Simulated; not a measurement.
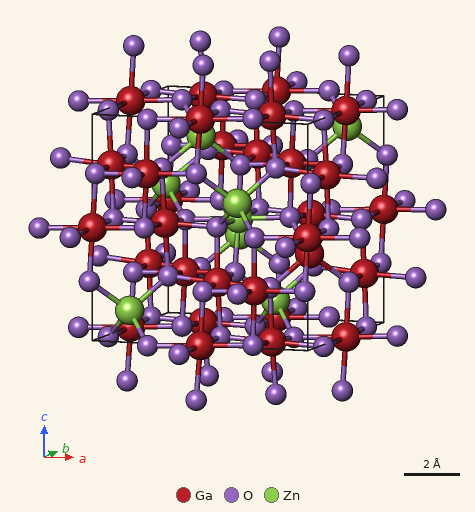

This is the input geometry for a relaxation of a defect cell of composition Ga16O32Zn8. Style: ball-and-stick. Shown: the cell of the calculation, slightly off an axis.

Level of theory: DFT, PBEsol, PAW, plane waves.

Settings: plane-wave cutoff 420 eV; k-point mesh 1 × 1 × 1; mesh shifted by (0.25, 0.25, 0.25); no spin polarisation; atoms relaxed in a fixed cell; force threshold 0.03 eV/Å; at most 80 steps.

```
Ga O Zn
1.0
     8.34002    0.00000    0.00000
     0.00000    8.34002    0.00000
     0.00000    0.00000    8.34002
Ga O Zn
16 32 8
Direct
  0.87642 0.37482 0.37577
  0.50066 0.00345 0.00004
  0.74540 0.25037 0.99648
  0.75018 0.00554 0.25252
  0.00208 0.49895 0.99840
  0.25047 0.74807 0.99896
  0.99920 0.00466 0.49896
  0.24945 0.24894 0.49963
  0.25142 0.50536 0.25254
  0.49452 0.24736 0.24839
  0.74942 0.75464 0.49721
  0.25033 0.99907 0.74808
  0.74748 0.50079 0.75438
  0.99839 0.74956 0.24752
  0.00064 0.24808 0.74531
  0.50132 0.75301 0.75297
  0.50974 0.01525 0.23701
  0.74180 0.23718 0.23695
  0.51163 0.23921 0.01126
  0.74404 0.00665 0.01187
  0.01178 0.51049 0.23945
  0.23957 0.74210 0.24053
  0.01130 0.73969 0.01292
  0.23638 0.50999 0.01137
  0.01227 0.00950 0.73799
  0.23732 0.23844 0.74215
  0.01391 0.23675 0.50896
  0.23923 0.00703 0.50782
  0.26085 0.26134 0.26475
  0.48850 0.48907 0.26165
  0.48655 0.26073 0.49164
  0.25937 0.48841 0.48550
  0.50953 0.51028 0.73557
  0.73773 0.74107 0.73976
  0.51165 0.74177 0.51338
  0.73871 0.50912 0.51472
  0.76034 0.75935 0.26930
  0.98976 0.98994 0.26245
  0.98317 0.75786 0.48553
  0.75718 0.98939 0.48838
  0.76188 0.25753 0.76453
  0.98874 0.48864 0.76152
  0.98197 0.26257 0.98472
  0.76421 0.48862 0.98754
  0.26775 0.76430 0.76159
  0.48670 0.98785 0.76018
  0.48671 0.76312 0.99070
  0.26184 0.98540 0.99104
  0.37425 0.87858 0.37468
  0.37395 0.37177 0.87672
  0.12990 0.12389 0.12406
  0.87574 0.87217 0.87685
  0.50238 0.50101 0.50024
  0.63034 0.62489 0.12850
  0.62882 0.12579 0.61887
  0.12245 0.62227 0.62077
```

### Where does the relaxation end?

After 4 geometry steps the energy has fallen by 1.558 eV per cell of the calculation. Largest force component: 2.6 eV/Å at the start, 0.0049 eV/Å at the end. The atom that moves furthest is O36 (0.15 Å along [3 0 −1]). Largest moves by element: O 0.15 Å, Zn 0.07 Å, Ga 0.06 Å. The lattice vectors keep their values. Some distances before and after: O36–Zn53 1.976 → 2.152 Å, Ga1–O36 1.979 → 1.859 Å, Ga4–O18 1.938 → 2.056 Å, Ga8–O27 1.969 → 2.079 Å. Among the angles between lasting bonds that change: O33–Ga13–O36 83.3° → 90.7°, O35–Ga11–O36 84.2° → 90.8°, O31–Ga8–O32 84.7° → 91.0°.

History of the run:

```tsv
step	E − E(0), meV/atom	largest force component, eV/Å
0	0.00	2.6213
1	-19.16	1.3862
2	-27.70	0.2349
3	-27.81	0.0458
4	-27.82	0.0049
```

After the run, drawn alike:

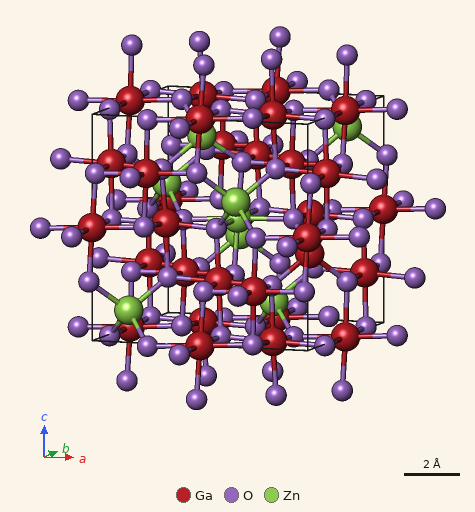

Limits of the set-up: the periodic images lie only 8.3 Å apart, so the values are limited by the cell's size.

Timing: the PBEsol relaxation behind this (56 atoms in its input) took 6.4 s of wall time on one NVIDIA GB300 GPU, with 8 threads of Arm Neoverse V2. Launch command: `dft run in.yaml --threads 8 --pin off --max-ram 118750MiB --runs-dir r --events-out ev --progress --plain --backend cuda --devices 0,`. The host was shared, so the time is rough. The program was a development build.
